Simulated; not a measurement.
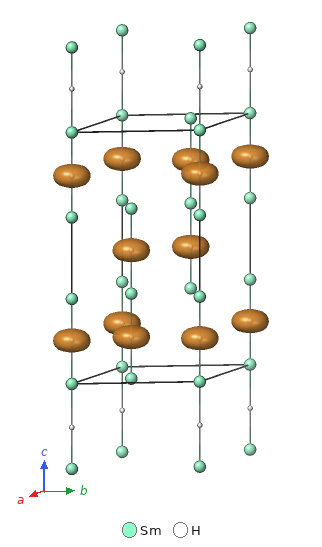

*Sm3H2. Isosurface of the ELF at 0.8 (orange), seen slightly off an axis. Only the valence region is drawn (cores and ρ < 0.01 e/Å³ removed). Sticks mark near contacts.*

Space group R-3m; a structure generated by program, which may or may not match a known phase; computed without spin polarisation; no Hubbard U on the f states and no spin–orbit coupling.

Level of theory: DFT PBE, scalar-relativistic, plane waves, PAW; 4f electrons in the core of a trivalent norm-conserving potential.

In a pseudopotential calculation such maps are meaningful between the atoms, not at the nuclei.

```xyz
15
Lattice="6.1558 0.0000 0.0000 -3.0779 5.3311 0.0000 0.0000 0.0000 12.1292" Properties=species:S:1:pos:R:3 pbc="T T T"
Sm    0.0000    3.5541    0.0564
Sm    0.0000    0.0000    4.0994
Sm    3.0779    1.7770    8.1426
Sm    0.0000    3.5541    3.9866
Sm    0.0000    0.0000    8.0298
Sm    3.0779    1.7770   12.0728
Sm    0.0000    0.0000    0.0000
Sm    3.0779    1.7770    4.0430
Sm    0.0000    3.5541    8.0862
H     3.0779    1.7770    1.9444
H     0.0000    3.5541    5.9876
H     0.0000    0.0000   10.0306
H     0.0000    0.0000    2.0986
H     3.0779    1.7770    6.1416
H     0.0000    3.5541   10.1848
```

Q: Identify the bonds, lone pairs and shells in this picture.

A: At this value the surface marks out six regions around hydrogen nuclei, counted in one cell of 15 atoms. Any copies at cell faces, edges or corners count once.

Values along some short contacts:
Sm–H (2.00 Å): the ELF climbs to about 1 towards the hydrogen. Sm–H (2.10 Å): the ELF climbs to about 1 towards the hydrogen.

Q: Does the calculation give a band gap?

A: It is gapless in this calculation (a metal or semimetal).

Time and hardware: the PBE cell relaxation behind this (5 atoms in its input) needed 2.7 min of wall time on one thread of Arm Neoverse V1, with a peak memory of 1.1 GiB. Launch command: `dft run input.yaml --threads 1 --pin off --max-ram 2560MiB --backend cpu --events-out ev --progress --plain --runs-dir out`. The host was shared with other jobs. The program was a development build.
